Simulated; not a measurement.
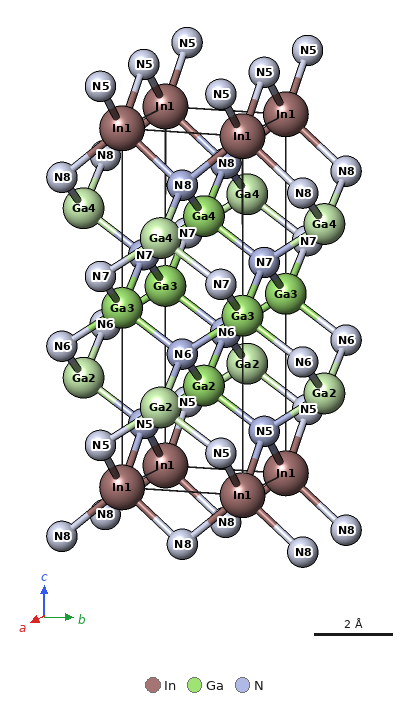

The structure as given in the input (ball-and-stick view of the cell of the calculation, seen slightly off an axis; neighbours outside the cell are drawn fainter; atoms are numbered from 1 in the order of the input). An atom can appear more than once, as a periodic image. Near neighbours in the periodic cell (some may lie outside the picture): In has 4 N at 2.15 Å; Ga has 4 N at 1.98 to 1.99 Å; N has 2 Ga at 1.98 Å and 2 In at 2.15 Å; N has 4 Ga at 1.98 to 1.99 Å.

# Geometry relaxation of InGa3N4 (part 1 of 2)

- system: InGa3N4 (P-4m2, 8 atoms in the cell)
- method: DFT PBE, scalar-relativistic, plane waves, PAW, no spin polarisation

The structure was made by a generator, so it may or may not be a known phase. Figures and captions count atoms from 1; the log counts them from 0 in places.

### What the program printed
```
Engine: dft, x86_64-unknown-linux-gnu
Pseudopotentials: kind: paw
Pseudopotential: In, paw, valence charge 13, recommended cutoff 420 eV (normal), In.paw
Pseudopotential: Ga, paw, valence charge 13, recommended cutoff 420 eV (normal), Ga.paw
Pseudopotential: N, paw, valence charge 5, recommended cutoff 420 eV (normal), N.paw
Functional definition: PBE
  parameter kappa = 0.804
  parameter beta = 0.06672455060314922
  exchange = pbe_x(kappa = kappa, mu = beta*pi^2/3)
  correlation = pbe_c(beta = beta)
Crystal: 8 atoms, lattice volume = 101.974 Å³
Basis set: ecut = 420 eV, 2015 PW (Γ), exchange–correlation on 48×48×128 points (8 copies of the dense FFT grid, shifted against one another)
Bands: 44, of which v1, the nominal top of the filled ones, is band 36 counted from 1 (35 counted from 0)
Symmetry: 8 space group operations
Space group: P-4m2 (ITA 115), of the structure as read, at distance tolerance 4.7e-5 Å
k-points: 45 of 256 (time reversal used)
Non-local potential: In, projectors of the file, l = 0: 2, l = 1: 2, l = 2: 2, l = 3: 2
Non-local potential: Ga, projectors of the file, l = 0: 2, l = 1: 2, l = 2: 3, l = 3: 1
Non-local potential: N, projectors of the file, l = 0: 2, l = 1: 2, l = 2: 1
PAW form: soft (Blöchl's): semilocal exchange-correlation on the pseudo side does not see the compensation charge
PAW one-centre angular grid: In, 590 points (default); XC on 64 Gauss nodes
PAW one-centre angular grid: Ga, 590 points (default); XC on 64 Gauss nodes
PAW one-centre angular grid: N, 110 points (default); XC on 64 Gauss nodes
Initial density: superposition of atomic densities (neutral atoms: chi_scale 0, normalization atom), corrected by the library's trained network
Initial wavefunctions: pseudopotential atomic-orbital guess
Functional: x = pbe(κ = 0.804, μ = 0.2195149727645171), c = pbe(β = 0.06672455060314922)
SCF iter   1: F=—  HF=-18485.053810 eV  |F-HF|=—  |Δ(HF+E_count)|=         —  Δρ=1.80e-3  dr2=7.32e-3  ethr=1.77e-3  ⟨swp⟩=5.0  Hψ=6295  notcnv=0  defer=263
preconditioner: auto → Resta (q_TF=auto, 2.575 Å⁻¹)  ε∞=4.9  [insulator: Δε(μ)=0.727 eV  Ē_g=15.831 eV  n_scr=26 (ndim 8)  ℏωp=31.2 eV  f_vac=0.002  ε∞_Penn≈4.9]
SCF iter   2: F=—  HF=-18485.053237 eV  |F-HF|=—  |Δ(HF+E_count)|=   5.73e-4  Δρ=8.95e-4  dr2=8.45e-4  ethr=1.02e-5  ⟨swp⟩=2.2  Hψ=3386  notcnv=0  defer=270
SCF iter   3: F=—  HF=-18485.053289 eV  |F-HF|=—  |Δ(HF+E_count)|=   5.18e-5  Δρ=3.92e-4  dr2=2.61e-4  ethr=1.17e-6  ⟨swp⟩=2.2  Hψ=2543  notcnv=0  defer=270
SCF iter   4: F=—  HF=-18485.053327 eV  |F-HF|=—  |Δ(HF+E_count)|=   3.75e-5  Δρ=1.07e-4  dr2=1.29e-5  ethr=3.63e-7  ⟨swp⟩=2.0  Hψ=2472  notcnv=0  defer=260
SCF iter   5: F=—  HF=-18485.053450 eV  |F-HF|=—  |Δ(HF+E_count)|=   1.23e-4  Δρ=6.42e-5  dr2=3.08e-6  ethr=1.79e-8  ⟨swp⟩=2.0  Hψ=3401  notcnv=0  defer=172
SCF iter   6: F=—  HF=-18485.053450 eV  |F-HF|=—  |Δ(HF+E_count)|=   4.46e-8  Δρ=1.75e-5  dr2=2.72e-7  ethr=4.28e-9  ⟨swp⟩=2.0  Hψ=3432  notcnv=0  defer=172
SCF iter   7: F=-18485.053450 eV  HF=-18485.053450 eV  |F-HF|=2.62e-8  |Δ(HF+E_count)|=   1.46e-7  Δρ=7.42e-6  dr2=5.06e-8  ethr=1.39e-10  ⟨swp⟩=14.7  Hψ=14836  notcnv=0
SCF 1 converged in 7 iterations: F = -18485.053450 eV  dr2 = 5.06e-8
  greatest PAW one-centre occupation: 0.995 electrons in one spin orbital (limit 2), on the Ga atom at site 1 (counted from 0), in its partial waves of l = 2
relax step   1: F+E_penalty+E_count = -18485.05345007 eV  Δ(F+E_penalty+E_count) = +0.000e0 eV  max|allowed force component| = 1.604e-3 eV/Å  Δτ_max = 0.0000 Å  P = +0.014 GPa  Ω = 101.974 Å³  (7 SCF iters, dr2 threshold 1.00e-7 eV, accepted)
Crystal: 8 atoms, lattice volume = 101.979 Å³
Initial density: handed on by an earlier stage of this run
Initial wavefunctions: those handed on with the density
iter 1 solved again at ethr=3.66e-10 eV; its pass at ethr=3.10e-3 eV (dr2=2.63e-7 eV) is discarded
SCF iter   1: F=—  HF=-18485.053317 eV  |F-HF|=—  |Δ(HF+E_count)|=         —  Δρ=1.85e-5  dr2=2.82e-7  ethr=3.66e-10  ⟨swp⟩=2.0  Hψ=7358  notcnv=0
preconditioner: auto → Resta (q_TF=auto, 2.575 Å⁻¹)  ε∞=4.9  [insulator: Δε(μ)=0.737 eV  Ē_g=15.828 eV  n_scr=26 (ndim 8)  ℏωp=31.2 eV  f_vac=0.002  ε∞_Penn≈4.9]
SCF iter   2: F=—  HF=-18485.053435 eV  |F-HF|=—  |Δ(HF+E_count)|=   1.17e-4  Δρ=7.21e-6  dr2=3.38e-8  ethr=3.66e-10  ⟨swp⟩=2.0  Hψ=3405  notcnv=0
SCF iter   3: F=—  HF=-18485.053435 eV  |F-HF|=—  |Δ(HF+E_count)|=   1.54e-8  Δρ=3.53e-6  dr2=1.16e-8  ethr=4.69e-11  ⟨swp⟩=2.0  Hψ=3266  notcnv=0
SCF iter   4: F=—  HF=-18485.053435 eV  |F-HF|=—  |Δ(HF+E_count)|=   1.05e-8  Δρ=1.13e-6  dr2=1.38e-9  ethr=1.62e-11  ⟨swp⟩=2.0  Hψ=3328  notcnv=0
SCF iter   5: F=-18485.053435 eV  HF=-18485.053435 eV  |F-HF|=5.82e-11  |Δ(HF+E_count)|=  7.28e-11  Δρ=5.56e-7  dr2=1.88e-10  ethr=1.00e-12  ⟨swp⟩=8.1  Hψ=11885  notcnv=0
SCF 2 converged in 5 iterations: F = -18485.053435 eV  dr2 = 1.88e-10
  greatest PAW one-centre occupation: 0.995 electrons in one spin orbital (limit 2), on the Ga atom at site 3 (counted from 0), in its partial waves of l = 2
relax step   2: F+E_penalty+E_count = -18485.05343473 eV  Δ(F+E_penalty+E_count) = +1.534e-5 eV  max|allowed force component| = 4.679e-4 eV/Å  Δτ_max = 0.0001 Å  P = +0.005 GPa  Ω = 101.979 Å³  energy of the carried Pulay correction = -1.588e-5 eV  (5 SCF iters, dr2 threshold 4.92e-10 eV, accepted)
Initial wavefunctions: pseudopotential atomic-orbital guess (no wavefunctions were taken with the density)
iter 1 solved again at ethr=3.60e-8 eV; its pass at ethr=3.10e-3 eV (dr2=2.59e-5 eV) is discarded
SCF iter   1: F=—  HF=-18485.053337 eV  |F-HF|=—  |Δ(HF+E_count)|=         —  Δρ=1.57e-6  dr2=7.65e-10  ethr=3.60e-8  ⟨swp⟩=3.2  Hψ=11613  notcnv=0  defer=270
eigensolver tolerance schedule: the retry pair's looser diagonalisation over-reported the residual by 33920.00 of it (diagonalisation noise at 0.65 of the residual, at the tolerance the schedule requests for it); recorded, not acted on — ethr = c·dr2/N_el stays at c = 1.0e-1
preconditioner: auto → Resta (q_TF=auto, 2.575 Å⁻¹)  ε∞=4.9  [insulator: Δε(μ)=0.737 eV  Ē_g=15.832 eV  n_scr=26 (ndim 8)  ℏωp=31.2 eV  f_vac=0.003  ε∞_Penn≈4.9]
SCF iter   2: F=—  HF=-18485.053456 eV  |F-HF|=—  |Δ(HF+E_count)|=   1.18e-4  Δρ=8.17e-7  dr2=3.54e-10  ethr=1.06e-12  ⟨swp⟩=4.0  Hψ=5349  notcnv=0  defer=238
SCF iter   3: F=—  HF=-18485.053456 eV  |F-HF|=—  |Δ(HF+E_count)|=  1.82e-11  Δρ=4.82e-7  dr2=1.06e-10  ethr=1.00e-12  ⟨swp⟩=1.2  Hψ=1888  notcnv=0  defer=238
SCF iter   4: F=—  HF=-18485.053456 eV  |F-HF|=—  |Δ(HF+E_count)|=  9.46e-11  Δρ=9.62e-8  dr2=1.11e-11  ethr=1.00e-12  ⟨swp⟩=1.0  Hψ=1825  notcnv=0  defer=238
SCF iter   5: F=—  HF=-18485.053456 eV  |F-HF|=—  |Δ(HF+E_count)|=  3.64e-12  Δρ=7.72e-8  dr2=3.41e-12  ethr=1.00e-12  ⟨swp⟩=11.7  Hψ=11217  notcnv=0
SCF iter   6: F=-18485.053456 eV  HF=-18485.053456 eV  |F-HF|=3.64e-12  |Δ(HF+E_count)|=    0.00e0  Δρ=7.05e-8  dr2=2.00e-12  ethr=1.00e-12  ⟨swp⟩=4.7  Hψ=7564  notcnv=0
SCF 3 converged in 6 iterations: F = -18485.053456 eV  dr2 = 2.00e-12
relax step   3: F+E_penalty+E_count = -18485.05345568 eV  Δ(F+E_penalty+E_count) = -2.095e-5 eV  max|allowed force component| = 4.703e-4 eV/Å  Δτ_max = 0.0000 Å  P = +0.005 GPa  Ω = 101.979 Å³  stress off target by 8.27e-3 GPa  SCF on the basis re-selected at this cell (its energy is not comparable with the rows above)  (6 SCF iters)
```

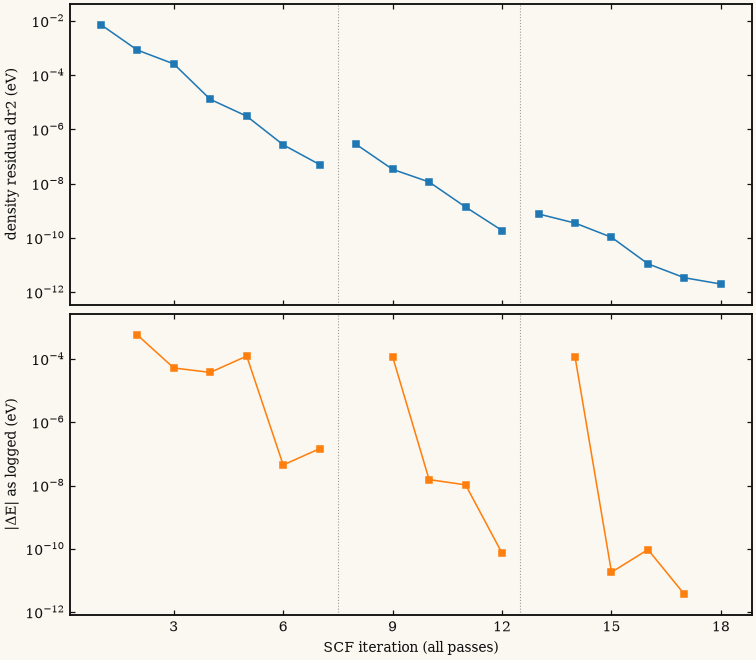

Convergence of the self-consistent field: density residual dr2 and size of the energy change against the SCF iteration. The dotted lines part the SCF passes of the relaxation: geometry steps, rejected trials and re-solves on a re-selected basis. The passes take 7, 5 and 6 iterations.

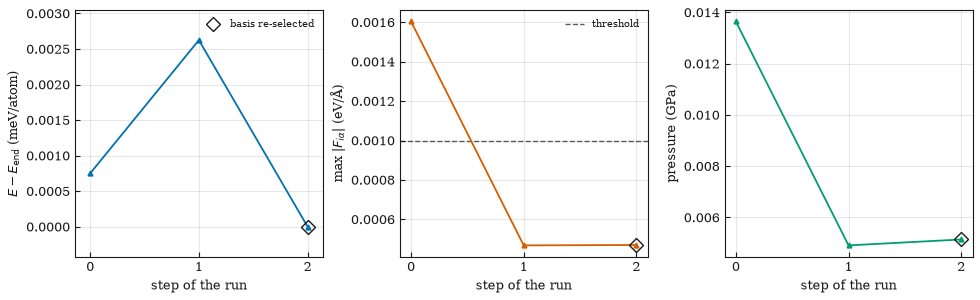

Progress of the relaxation, step by step (the first geometry is step 0 here and step 1 in the log). Over 1 geometry step the energy rises by next to nothing (0.0 meV per atom). Largest force component: 0.0016 eV/Å at the start, 0.00047 eV/Å at the end. Pressure: 0.01 GPa at the start and 0.01 GPa at the end. No atom moves by more than 0.005 Å. The lattice vectors keep their values. The space group stays P-4m2 (No. 115). A last SCF at the same geometry on a re-selected plane-wave basis shifts the energy by next to nothing (0.0 meV per atom).

```
basis re-selected at this cell: Δ(F+E_penalty+E_count) = -2.095e-5 eV, ΔP = +0.000 GPa vs the last step (what re-selecting the basis moved, of the pressure what is left beyond the Pulay correction that the steps carried, after the strain that the cell walked since its last selection, with what the two solves' SCF thresholds leave and, on support functions, any second-order correction that the steps lacked; it is no measure of the basis error at this ecutwfc). This SCF's stress stands 8.27e-3 GPa from its target on what of the cell is left free (relax.cell.stress_tol is 1.00e-2 GPa) and its largest allowed force component is 4.70e-4 eV/Å (relax.f_tol is 1.00e-3 eV/Å): within both
SCF converged after 6 iterations
Free energy (F): -18485.053456 eV
Harris-Foulkes:  -18485.053456 eV  (|F-HF|=3.64e-12)
Internal energy: -18485.053456 eV  (E = F + TS)
E sigma→0 (E₀):  -18485.053456 eV
Fermi energy:    9.334944 eV
--- Per-component energies (eV) ---
  E_band       = -42.159816
  E_kinetic    = 1109.969745
  E_local      = -7323.080195  (includes V_loc(G=0)·N_el)
  E_nonlocal   = 1837.795883
  E_hartree    = 3273.786607
  E_xc         = -659.020912
  E_vxc        = -574.661456  (∫ρ·V_xc dr)
  E_paw        = -10646.277962  (= ΣΔE_a)
  E_vpaw       = -1639.757175  (= ΣTr[D̂ρ^β])
  E_aug_tail   = 0.000146  (compensation charges beyond the density's cutoff)
  E_ewald      = -6078.226767
  E_smearing   = -0.000000  (= −TS)
  E_closure    = -0.000000  (closes the sum)
  Σ components = -18485.053456   (vs F -18485.053456, Δ=0.00e0)
--- Forces (eV/Å), atoms counted from 1 ---
  atom   1  In    -0.00000000    -0.00000000     0.00000000
  atom   2  Ga    -0.00000000    -0.00000000    -0.00047028
  atom   3  Ga    -0.00000000    -0.00000000     0.00000000
  atom   4  Ga    -0.00000000    -0.00000000     0.00047028
  atom   5  N      0.00000000     0.00000000    -0.00022477
  atom   6  N      0.00000000     0.00000000     0.00024255
  atom   7  N      0.00000000     0.00000000    -0.00024255
  atom   8  N      0.00000000     0.00000000     0.00022477
  max |Σ_I F_I| component: 8.91e-17 eV/Å
--- Stress (GPa, compression-positive) ---
        0.003577       0.000000       0.000000
        0.000000       0.003577       0.000000
        0.000000       0.000000       0.008269
  P = ⅓ Tr σ = 0.0051 GPa (0.051 kbar)
--- Band table (eV; the first three rows and the last of 45) ---
```

Cost: the PBE cell relaxation behind this (8 atoms in its input) took 8.4 s (wall time) on 4 threads of Intel Xeon 6975P-C (Granite Rapids), with a peak memory of 0.55 GiB. Launch command: `dft run input.yaml --threads 4 --pin off --max-ram 8192MiB --backend cpu --events-out ev --progress --plain --runs-dir out`. The host was shared, so the time is rough. The program was a development build.
